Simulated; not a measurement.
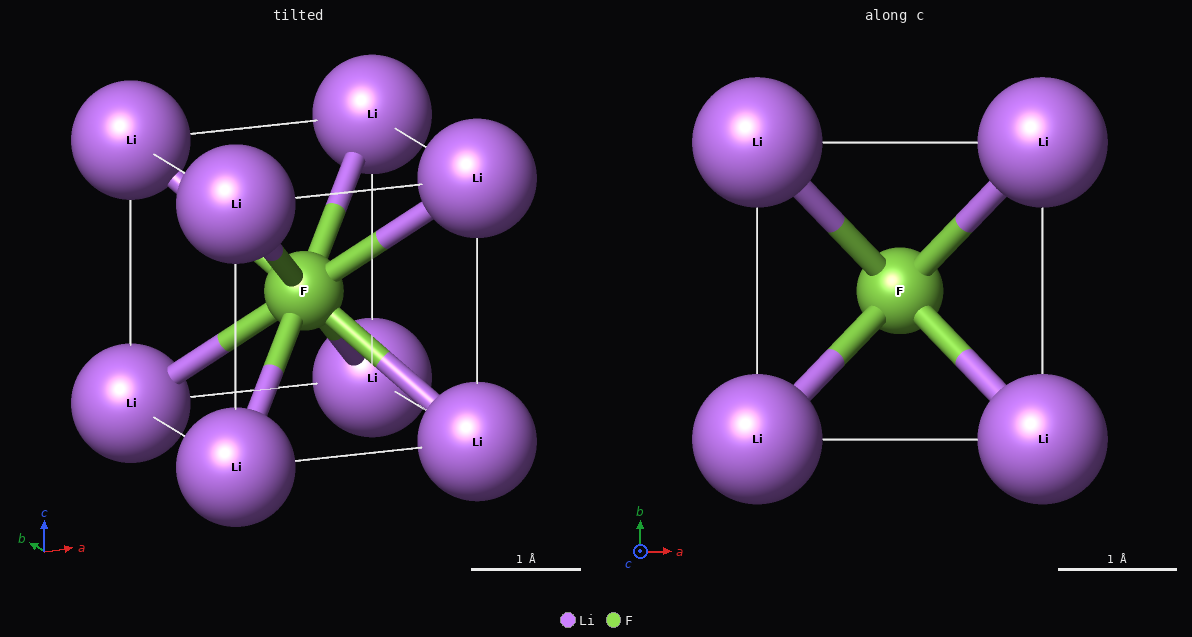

The image is a ball-and-stick drawing of a crystal, viewed slightly off an axis and along the c axis. The edges of the unit cell are marked.

LiF, a = 2.419 Å, b = 2.516 Å, c = 2.516 Å, α = 90.00°, β = 90.00°, γ = 90.00°. Strictly the space group is P4/mmm (No. 123, within 0.01 Å). It is a distorted form of a primitive cubic structure, space group Pm-3m (No. 221) within 0.25 Å: caesium chloride (CsCl, B2) type. The model was built from a structure type filled with these elements by a generator (whether the compound takes this form wasn't checked). The cell was then strained or its atoms displaced on purpose. It was run through an electronic-structure code as a DFT input.

This one geometry was computed with an electronic-structure code (DFT, plane waves, PAW) at three levels of theory: r2SCAN, PBE and HSE06. It was relaxed with r2SCAN and then strained.

**Which level gives the highest pressure at this volume, and what does that say about its equilibrium volume?**

Highest: PBE (7.7 GPa), which points to the largest equilibrium volume. Lowest, with the smallest volume: r2SCAN (3.5 GPa). Levels within 0.5 GPa of each other can't be told apart.

**How does the band gap change with the level of theory?**

PBE: a gap of 8.05 eV, indirect; r2SCAN: a gap of 9.04 eV, indirect; HSE06: a gap of 10.32 eV, indirect.

**Collect the results in a table.**

| level | cutoff (eV) | k-mesh of the run's cell | gap (eV) | pressure (GPa) |
| --- | --- | --- | --- | --- |
| r2SCAN | 500 | 10×10×10 | 9.04 | 3.5 |
| PBE | 420 | 10×10×10 | 8.05 | 7.7 |
| HSE06 | 420 | 8×8×8 | 10.32 | 4.3 |

Gaps are taken on the k-mesh, the band path or extra points of each run.

Wall-clock times with 2 atoms in the input: PBE single point, 1.8 s; r2SCAN single point, 2.5 s; HSE06 single point, 38 s. They ran on 4 threads (processor not recorded). Launch command: `dft run input.yaml --threads 4 --pin off --max-ram 3686MiB --backend cpu --events-out ev --progress --plain --runs-dir out`. Each time covers all that its run computed. The program was a development build.
